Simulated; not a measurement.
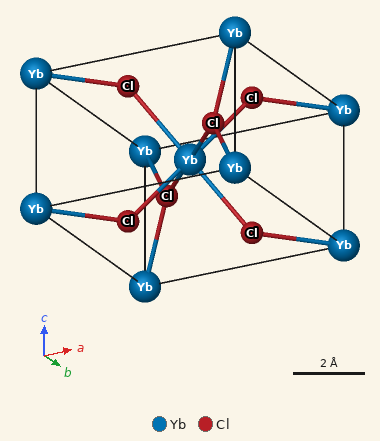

Phonons of crystalline YbCl2 (a generated structure), space group Pnnm (No. 58), at the zone centre. A ball-and-stick model of the cell of the calculation, seen from a free direction.

All numbers below come from an electronic-structure code, DFT PBE, scalar-relativistic, plane waves, PAW.

Input
```yaml
crystal:
  lattice:
    - [6.434387, 0.0, 0.0]
    - [0.0, 6.554073, 0.0]
    - [0.0, 0.0, 4.17386]
  atoms:
    - { symbol: Yb, position: [0.0, 0.0, 0.0] }
    - { symbol: Yb, position: [0.5, 0.5, 0.5] }
    - { symbol: Cl, position: [0.289172, 0.315292, 0.0] }
    - { symbol: Cl, position: [0.710828, 0.684708, 0.0] }
    - { symbol: Cl, position: [0.789172, 0.184708, 0.5] }
    - { symbol: Cl, position: [0.210828, 0.815292, 0.5] }
basis:
  ecutwfc: 420
kpoints:
  mp_grid: { grid: [4, 4, 8] }
hamiltonian:
  xc: pbe
scf:
  occupations: { method: fixed }
output:
  eigenvalues: true
phonons:
  method: dfpt
  dielectric: true
  rigid_motions: translations
  eigenvectors: true
  qmesh: [1, 1, 2]
  temperatures: { t_max: 1000, t_step: 100 }
  qpath:
    path:
      - [[0.0, 0.0, 0.0], [0.5, 0.0, 0.0], [0.5, 0.5, 0.0], [0.0, 0.5, 0.0], [0.0, 0.0, 0.0], [0.0, 0.0, 0.5], [0.5, 0.0, 0.5], [0.5, 0.5, 0.5], [0.0, 0.5, 0.5], [0.0, 0.0, 0.5]]
      - [[0.5, 0.0, 0.0], [0.5, 0.0, 0.5]]
      - [[0.0, 0.5, 0.0], [0.0, 0.5, 0.5]]
      - [[0.5, 0.5, 0.0], [0.5, 0.5, 0.5]]
    npoints: 8
```

Launched with:
```bash
dft run input.yaml --threads 4 --pin off --max-ram 8192MiB --backend cpu --events-out ev --progress --plain --runs-dir out
```

Frequencies are those without the non-analytic (LO–TO) term.

**Give the spectrum at this point.**

The calculation's cell holds 6 atoms, so there are 15 optical modes, in 15 levels. The optical modes span 2A_g + 2A_u + 3B₂u + 3B₃u + 2B₁g + B₁u + B₃g + B₂g. No level is unstable.

```csv
level,symmetry,frequency (cm⁻¹),activity
1,A_g,24,Raman-active
2,A_u,43,silent
3,B₂u,66,infrared-active
4,B₃u,71,infrared-active
5,B₃u,96,infrared-active
6,B₂u,98,infrared-active
7,B₁g,104,Raman-active
8,B₁u,145,infrared-active
9,B₃g,155,Raman-active
10,B₂g,155,Raman-active
11,A_u,165,silent
12,B₂u,183,infrared-active
13,B₃u,186,infrared-active
14,A_g,204,Raman-active
15,B₁g,238,Raman-active
```

The displacement patterns, 6 of the levels:

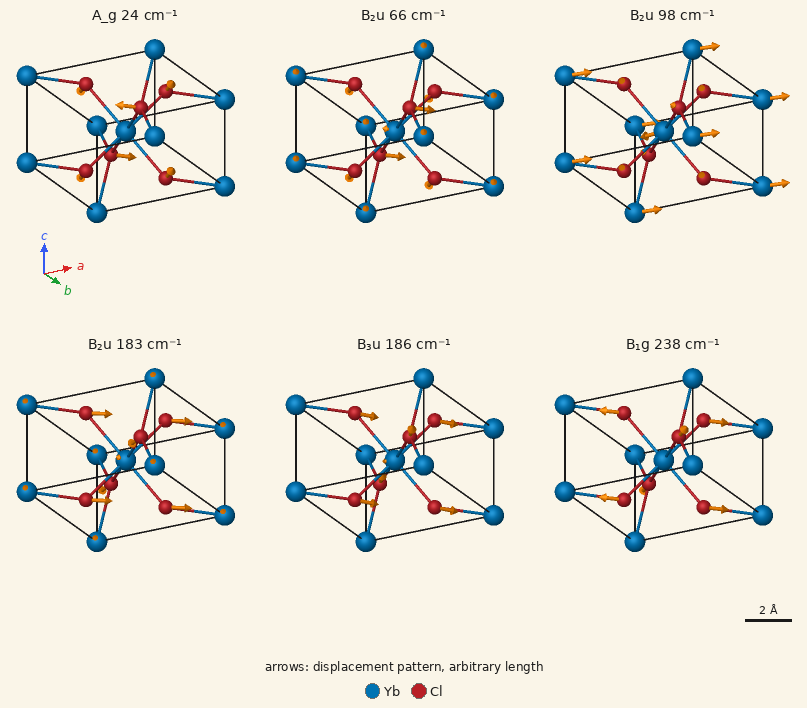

Limits of the set-up: 4f states are treated without a Hubbard U.

The PBE phonon run behind this took 5.9 min of wall time on 4 threads of Arm Neoverse V1, with a peak memory of 2.6 GiB. The host was shared, so the time is rough. The program was a development build.
